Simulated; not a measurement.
Start from this file.

```
Te Mo
1.0
     6.33000    0.00000    0.00000
     0.00000    3.46900    0.00000
    -0.94679    0.00000   13.82762
Te Mo
8 4
Direct
  0.55705 0.75000 0.35042
  0.44295 0.25000 0.64958
  0.58768 0.25000 0.10423
  0.41232 0.75000 0.89577
  0.09681 0.75000 0.14997
  0.90319 0.25000 0.85003
  0.05481 0.25000 0.39548
  0.94519 0.75000 0.60452
  0.32072 0.75000 0.50673
  0.67928 0.25000 0.49327
  0.18137 0.25000 0.00767
  0.81863 0.75000 0.99233
```

**Characterise the structure given above.**

Formula: Te2Mo. It belongs to space group P2_1/m (No. 11) and has a primitive monoclinic lattice. The cell has 12 atoms, namely 8 Te, 4 Mo. Each Te atom is coordinated by three Mo in a trigonal pyramidal arrangement at 2.71 to 2.82 Å. Around each Mo lie six Te at 2.71 to 2.82 Å. Some metal-metal contacts may not be counted. The contacts within bonding distance build Te2Mo layers parallel to (001).

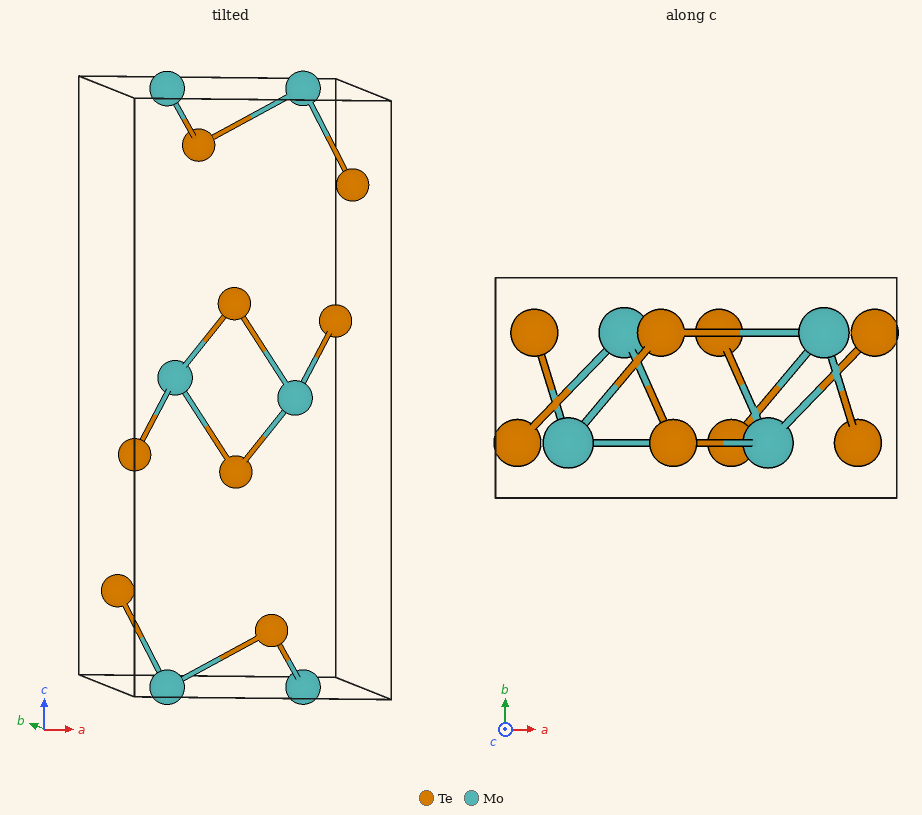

A ball-and-stick picture of a crystal structure, seen slightly off an axis and along the c axis. The outline marks the conventional unit cell.

Its origin is a structure as deposited in the Crystallography Open Database. Earlier steps of the study may have refined or changed the cell and positions. The program was used for an electronic-structure calculation on it.

The run behind this (12 atoms in its input) took 52 s on 4 threads of Intel Xeon Platinum 8375C (Ice Lake), with a peak memory of 2.5 GiB. Launch command: `dft run input.yaml --threads 4 --pin off --max-ram 8192MiB --backend cpu --events-out ev --progress --plain --runs-dir out`. The host was shared with other jobs. The program was a development build.
